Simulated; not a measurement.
Input file:

```
crystal:
  lattice:
    - [1.89231298, 1.09252741, 6.80336895]
    - [-1.89231298, 1.09252741, 6.80336895]
    - [0.0, -2.18505481, 6.80336895]
  atoms:
    - { symbol: Zn, position: [0.77112642, 0.77112642, 0.77112642] }
    - { symbol: Zn, position: [0.22887358, 0.22887358, 0.22887358] }
    - { symbol: Se, position: [0.5, 0.5, 0.5] }
    - { symbol: S, position: [0.0, 0.0, 0.0] }
kpoints:
  mp_grid: { grid: [6, 6, 6] }
hamiltonian:
  xc: pbesol
scf:
  occupations: { method: fermi_dirac, width: 0.03 }
relax:
  f_tol: 0.01
  cell: {}
  max_steps: 120
output:
  write_density: true
  write_potential: true
  elf: true
  volumetric_format: npy
```

Command:

```sh
dft run input.yaml --threads 2 --pin off --max-ram 2211MiB --backend cpu --events-out ev --progress --plain --runs-dir out
```

Below, planes, directions and counts refer to the conventional cell (a = 3.63 Å, b = 3.63 Å, c = 17.94 Å, α = 90.00°, β = 90.00°, γ = 120.00°).

The fields are those of the run's last geometry, not of the input's.

Space group R-3m; a cell that goes back to a database of computed crystals (as listed there, or changed since), not necessarily the ambient phase; started from the Ca2NCl-166 prototype, which need not be the ambient phase.

The calculation used an electronic-structure code, DFT, PBEsol, plane waves, PAW.

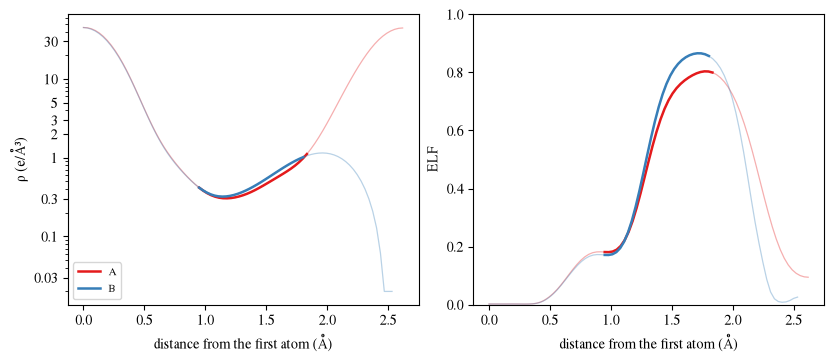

Zn2SeS. Valence pseudo-density and ELF along straight lines between neighbouring atoms. Thin, pale parts lie inside the atomic spheres.

The density is the valence pseudo-density of a PAW calculation; it isn't the true density close to the nuclei.

### Which curve belongs to which contact (Zn–S and Zn–Se)? The first atom named is at distance zero.

Curve A: Zn–Se (2.62 Å): the density is about 0.33 e/Å³ at the midpoint; the ELF is about 0.50 at the midpoint. Curve B: Zn–S (2.53 Å): ρ at the midpoint is about 0.35 e/Å³; the ELF peaks at about 0.85 in the valence shell of S, 0.8 Å from its nucleus, and is about 0.45 at the midpoint.

The PBEsol relaxation behind this (4 atoms in its input) took 18 s on 2 threads of Arm Neoverse V2, with a peak memory of 0.43 GiB. The host was shared with other jobs. The program was a development build.
